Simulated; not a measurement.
**Two runs on Ni**

System: Ni (1 atom in the cell).
Method of run 1: DFT, PBEsol, all-electron LAPW, scalar-relativistic, spin-polarised.

Its volume is 0.70 times that of the source entry. Text and figures count atoms from 1; the logs count them from 0 in places.

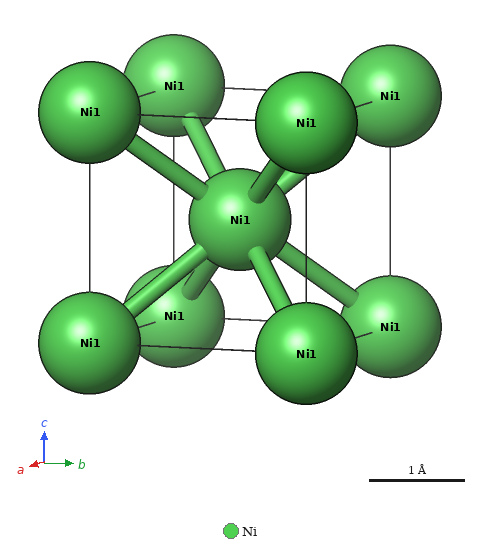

Fig. 1: The structure as given in the input (ball-and-stick view of the cell 2 times as large as that of the calculation, set on its symmetry axes, seen slightly off an axis; atoms are numbered from 1 in the order of the input). An atom can appear more than once, as a periodic image.

## The input, run 1
```yaml
crystal:
  lattice:
    - [-1.2236356515, 1.2236356515, 1.2236356515]
    - [1.2236356515, -1.2236356515, 1.2236356515]
    - [1.2236356515, 1.2236356515, -1.2236356515]
  atoms:
    - { symbol: Ni, position: [0.0, 0.0, 0.0], spin: 1.0 }
magnetization:
  spin_polarized: true
kpoints:
  mp_grid: { grid: [21, 21, 21] }
scf:
  occupations: { method: fermi_dirac, width: 0.08 }
hamiltonian:
  xc: pbesol
  pseudopotentials: { kind: all_electron, lapw: { basis_error: 0.001 } }
output:
  forces: true
  stress: true
  eigenvalues: true
  populations: true
```

Launched with:
```bash
dft run input.yaml --threads 1 --pin off --max-ram 3072MiB --backend cpu --events-out ev --progress --plain --runs-dir out
```

Hardware: 1 thread of Arm Neoverse V2, 112 GiB of memory available, shared host.

## Output, shortened to warnings, some set-up lines, iterations and results (run 1)
```
WARN: the starting moments were not kept: the SCF closed with an absolute magnetisation of 1.5e-7 μB, where they sum to 1 μB in size (1 site). That is at most 0.1 of that sum. Measured as dr2_m measures the in/out step, that magnetisation stands 9.1e-15 eV from none, at or under the dr2_threshold of 1.0e-7 eV: it is no larger than a step whose dr2_m would equal this threshold. The system may hold …
Basis set: ecut = 450.07511557450175 eV, 141 PW (Γ), exchange–correlation at level 2
Symmetry: 48 space group operations
k-points: 286 of 9261
Initial density: superposition of atomic densities (chi_scale 0.1, normalization cell)
[...]
SCF iter   1: F=—  HF=-41346.763355 eV  |F-HF|=—  |Δ(HF+E_count)|=         —  Δρ=5.64e-2 (↑5.64e-2 ↓5.37e-2)  dr2=9.40e-4  dr2_m=2.03e-1  M=0.283 μB ∫|m|=0.288 μB  β_m=0.30  …
SCF iter   2: F=—  HF=-41346.771713 eV  |F-HF|=—  |Δ(HF+E_count)|=   8.36e-3  Δρ=4.38e-2 (↑4.38e-2 ↓4.31e-2)  dr2=9.10e-5  dr2_m=1.27e-1  M=0.221 μB ∫|m|=0.227 μB  β_m=0.57  …
SCF iter   3: F=—  HF=-41346.818673 eV  |F-HF|=—  |Δ(HF+E_count)|=   4.70e-2  Δρ=9.86e-3 (↑9.86e-3 ↓5.59e-3)  dr2=5.39e-3  dr2_m=1.11e-3  M=0.050 μB ∫|m|=0.058 μB  β_m=0.48  …
SCF iter   4: F=—  HF=-41346.759182 eV  |F-HF|=—  |Δ(HF+E_count)|=   5.95e-2  Δρ=2.84e-3 (↑2.82e-3 ↓2.84e-3)  dr2=1.92e-6  dr2_m=5.35e-4  M=0.019 μB ∫|m|=0.029 μB  β_m=0.74  …
SCF iter   5: F=—  HF=-41346.759798 eV  |F-HF|=—  |Δ(HF+E_count)|=         —  Δρ=5.71e-4 (↑4.75e-4 ↓5.71e-4)  dr2=2.92e-7  dr2_m=1.82e-5  M=0.018 μB ∫|m|=0.023 μB  β_m=0.87  …
SCF iter   6: F=—  HF=-41346.759921 eV  |F-HF|=—  |Δ(HF+E_count)|=   1.23e-4  Δρ=2.49e-4 (↑2.36e-4 ↓2.49e-4)  dr2=1.71e-8  dr2_m=3.93e-6  M=0.008 μB ∫|m|=0.010 μB  β_m=0.86  …
SCF iter   7: F=—  HF=-41346.759941 eV  |F-HF|=—  |Δ(HF+E_count)|=   1.93e-5  Δρ=1.00e-4 (↑9.45e-5 ↓1.00e-4)  dr2=1.75e-9  dr2_m=6.34e-7  M=0.002 μB ∫|m|=0.003 μB  β_m=0.93  …
SCF iter   8: F=—  HF=-41346.759942 eV  |F-HF|=—  |Δ(HF+E_count)|=   1.36e-6  Δρ=9.98e-6 (↑9.51e-6 ↓9.98e-6)  dr2=1.65e-11  dr2_m=6.35e-9  M=0.000 μB ∫|m|=0.000 μB  β_m=0.97  …
SCF iter   9: F=—  HF=-41346.759942 eV  |F-HF|=—  |Δ(HF+E_count)|=   1.36e-8  Δρ=1.00e-6 (↑9.98e-7 ↓1.00e-6)  dr2=6.86e-14  dr2_m=6.72e-11  M=0.000 μB ∫|m|=0.000 μB  β_m=0.98 …
SCF iter  10: F=—  HF=-41346.759942 eV  |F-HF|=—  |Δ(HF+E_count)|=  4.37e-11  Δρ=3.69e-8 (↑1.50e-8 ↓3.69e-8)  dr2=2.41e-14  dr2_m=3.85e-14  M=-0.000 μB ∫|m|=0.000 μB  …
SCF iter  11: F=-41346.759942 eV  HF=-41346.759942 eV  |F-HF|=1.46e-11  |Δ(HF+E_count)|=  7.28e-11  Δρ=1.25e-8 (↑1.25e-8 ↓5.32e-9)  dr2=8.23e-15  dr2_m=1.60e-15  M=-0.000 μB …
SCF 1 converged in 11 iterations: F = -41346.759942 eV  dr2 = 8.23e-15
WARN: the starting moments were not kept: the SCF closed with an absolute magnetisation of 1.5e-7 μB, where they sum to 1 μB in size (1 site). That is at most 0.1 of that sum. Measured as dr2_m measures the in/out step, that magnetisation stands 9.1e-15 eV from none, at or under the dr2_threshold …
SCF converged after 11 iterations
Magnetization: -0.0000 μB (9.0000 up, 9.0000 down)
Absolute magnetization: 0.0000 μB (∫|ρ↑−ρ↓|)
Spin contamination: 0.0000 ħ² per cell (⟨S²⟩ above its minimum at these occupations)
Per-site moments (μB) at R_I (Å): [(-1.439971253347494e-7, 1.0596995433845668)]
Free energy (F): -41346.759942 eV
Harris-Foulkes:  -41346.759942 eV  (|F-HF|=1.46e-11)
Internal energy: -41346.735746 eV  (E = F + TS)
E sigma→0 (E₀):  -41346.747844 eV
Entropy (-TS):   -0.024196 eV (-24.196 meV/atom)
Fermi energy:    29.074065 eV
--- Per-component energies (eV) ---
  E_band       = -103.456384
  E_kinetic    = 42029.462732
  E_xc         = -1700.672629
  E_electrostatic = -81675.525849  (all electrons and nuclei)
  E_smearing   = -0.024196  (= −TS)
  E_closure    = 0.000000  (closes the sum)
  E_atoms      = -41340.345444  (free atoms, spherical and without spin; not in F)
  Σ components = -41346.759942   (vs F -41346.759942, Δ=0.00e0)
[...]
```

For run 2 the input was changed thus:
```diff
-  pseudopotentials: { kind: all_electron, lapw: { basis_error: 0.001 } }
+  pseudopotentials: { kind: paw }
```

How does run 2 compare with run 1?

The total energies belong to different models, so their difference says nothing on which is more stable or more accurate. The pressure goes from 184.85 to 184.57 GPa. The SCF takes 12 iterations against 11. On the same kind of shared host run 2 took about 0.13 times as long.

## Output, shortened to warnings, some set-up lines, iterations and results (run 2)
```
WARN: the starting moments were not kept: the SCF closed with an absolute magnetisation of 6.5e-7 μB, where they sum to 1 μB in size (1 site). That is at most 0.1 of that sum. Measured as dr2_m measures the in/out step, that magnetisation stands 1.1e-12 eV from none, at or under the dr2_threshold of 1.0e-7 eV: it is no larger than a step whose dr2_m would equal this threshold. The system may hold …
Basis set: ecut = 420 eV, 141 PW (Γ), exchange–correlation on 30×30×30 points (8 copies of the dense FFT grid, shifted against one another)
Symmetry: 48 space group operations
k-points: 286 of 9261
Initial density: superposition of atomic densities (chi_scale 0.1, normalization cell)
[...]
SCF iter   1: F=—  HF=-5800.914401 eV  |F-HF|=—  |Δ(HF+E_count)|=         —  Δρ=2.20e-1 (↑2.20e-1 ↓5.80e-2)  dr2=1.70e0  dr2_m=1.01e0  M=0.259 μB ∫|m|=0.265 μB  β_m=0.30  …
SCF iter   2: F=—  HF=-5801.343012 eV  |F-HF|=—  |Δ(HF+E_count)|=   4.29e-1  Δρ=1.39e-1 (↑5.66e-2 ↓1.39e-1)  dr2=2.67e-1  dr2_m=6.02e-1  M=0.215 μB ∫|m|=0.219 μB  β_m=0.32  …
SCF iter   3: F=—  HF=-5802.254842 eV  |F-HF|=—  |Δ(HF+E_count)|=   9.12e-1  Δρ=7.98e-2 (↑7.62e-2 ↓7.98e-2)  dr2=2.66e-3  dr2_m=4.04e-1  M=0.158 μB ∫|m|=0.162 μB  β_m=0.42  …
SCF iter   4: F=—  HF=-5803.139251 eV  |F-HF|=—  |Δ(HF+E_count)|=   8.84e-1  Δρ=5.34e-2 (↑3.75e-2 ↓5.34e-2)  dr2=8.46e-3  dr2_m=1.36e-1  M=0.090 μB ∫|m|=0.092 μB  β_m=0.54  …
SCF iter   5: F=—  HF=-5803.592314 eV  |F-HF|=—  |Δ(HF+E_count)|=   4.53e-1  Δρ=8.72e-3 (↑8.72e-3 ↓5.97e-3)  dr2=5.76e-4  dr2_m=3.55e-3  M=0.019 μB ∫|m|=0.020 μB  β_m=0.77  …
SCF iter   6: F=—  HF=-5803.609873 eV  |F-HF|=—  |Δ(HF+E_count)|=   1.76e-2  Δρ=1.69e-3 (↑1.31e-3 ↓1.69e-3)  dr2=4.41e-6  dr2_m=1.50e-4  M=0.007 μB ∫|m|=0.007 μB  β_m=0.89  …
SCF iter   7: F=—  HF=-5803.610878 eV  |F-HF|=—  |Δ(HF+E_count)|=   1.00e-3  Δρ=1.13e-3 (↑3.76e-4 ↓1.13e-3)  dr2=2.41e-5  dr2_m=3.63e-5  M=0.001 μB ∫|m|=0.002 μB  β_m=0.80  …
SCF iter   8: F=—  HF=-5803.610858 eV  |F-HF|=—  |Δ(HF+E_count)|=   1.97e-5  Δρ=2.29e-4 (↑2.29e-4 ↓1.56e-4)  dr2=5.68e-6  dr2_m=1.15e-7  M=0.000 μB ∫|m|=0.000 μB  β_m=0.90  …
SCF iter   9: F=—  HF=-5803.610870 eV  |F-HF|=—  |Δ(HF+E_count)|=   1.25e-5  Δρ=1.53e-4 (↑1.53e-4 ↓2.66e-5)  dr2=1.08e-6  dr2_m=3.46e-7  M=0.000 μB ∫|m|=0.000 μB  β_m=0.95  …
SCF iter  10: F=—  HF=-5803.610871 eV  |F-HF|=—  |Δ(HF+E_count)|=   5.12e-7  Δρ=2.68e-5 (↑2.68e-5 ↓4.53e-6)  dr2=2.70e-8  dr2_m=1.34e-8  M=0.000 μB ∫|m|=0.000 μB  β_m=0.98  …
SCF iter  11: F=—  HF=-5803.610871 eV  |F-HF|=—  |Δ(HF+E_count)|=   1.43e-8  Δρ=2.14e-6 (↑2.14e-6 ↓1.53e-6)  dr2=5.32e-10  dr2_m=7.21e-12  M=0.000 μB ∫|m|=0.000 μB  β_m=0.99  …
SCF iter  12: F=-5803.610871 eV  HF=-5803.610871 eV  |F-HF|=3.64e-12  |Δ(HF+E_count)|=  1.68e-10  Δρ=1.53e-7 (↑1.53e-7 ↓6.05e-8)  dr2=1.31e-12  dr2_m=1.54e-13  M=-0.000 μB …
SCF 1 converged in 12 iterations: F = -5803.610871 eV  dr2 = 1.31e-12
WARN: the starting moments were not kept: the SCF closed with an absolute magnetisation of 6.5e-7 μB, where they sum to 1 μB in size (1 site). That is at most 0.1 of that sum. Measured as dr2_m measures the in/out step, that magnetisation stands 1.1e-12 eV from none, at or under the dr2_threshold …
SCF converged after 12 iterations
Magnetization: -0.0000 μB (9.0000 up, 9.0000 down)
Absolute magnetization: 0.0000 μB (∫|ρ↑−ρ↓|, with the PAW one-centre terms)
Spin contamination: 0.0000 ħ² per cell (⟨S²⟩ above its minimum at these occupations)
Per-site moments (μB) at R_I (Å): [(-5.719430539861079e-7, 0.8742521363196406)]
Free energy (F): -5803.610871 eV
Harris-Foulkes:  -5803.610871 eV  (|F-HF|=3.64e-12)
Internal energy: -5803.586687 eV  (E = F + TS)
E sigma→0 (E₀):  -5803.598779 eV
Entropy (-TS):   -0.024184 eV (-24.184 meV/atom)
Fermi energy:    28.904010 eV
--- Per-component energies (eV) ---
  E_band       = -106.530458
  E_kinetic    = 293.987315
  E_local      = -2765.719878  (includes V_loc(G=0)·N_el)
  E_nonlocal   = 638.235709
  E_hartree    = 1181.974930
  E_xc         = -89.042672
  E_vxc        = -115.391713  (∫ρ·V_xc dr)
  E_paw        = -1594.297235  (= ΣΔE_a)
  E_vpaw       = -521.592148  (= ΣTr[D̂ρ^β])
[...]
```

## The two runs side by side

| quantity | run 1 | run 2 |
| --- | --- | --- |
| outcome | converged | converged |
| free energy per atom (eV) | −41346.7599 | −5803.6109 |
| energy per atom, smearing taken to zero (eV) | −41346.7478 | −5803.5988 |
| net moment of the cell (μB) | 0.00 | 0.00 |
| absolute moment of the cell (μB) | 0.00 | 0.00 |
| pressure (GPa) | 184.85 | 184.57 |
| largest force (eV/Å) | 0.000 | 0.000 |
| SCF iterations | 11 | 12 |
| irreducible k-points | 286 | 286 |
| plane waves at Γ | 141 | 141 |
| wall time (shared host) | 53 s | 6.9 s |

For both runs: Warnings: some starting moments were not kept. The cell is under a pressure of 185 GPa at this level, so it is not at its equilibrium volume.
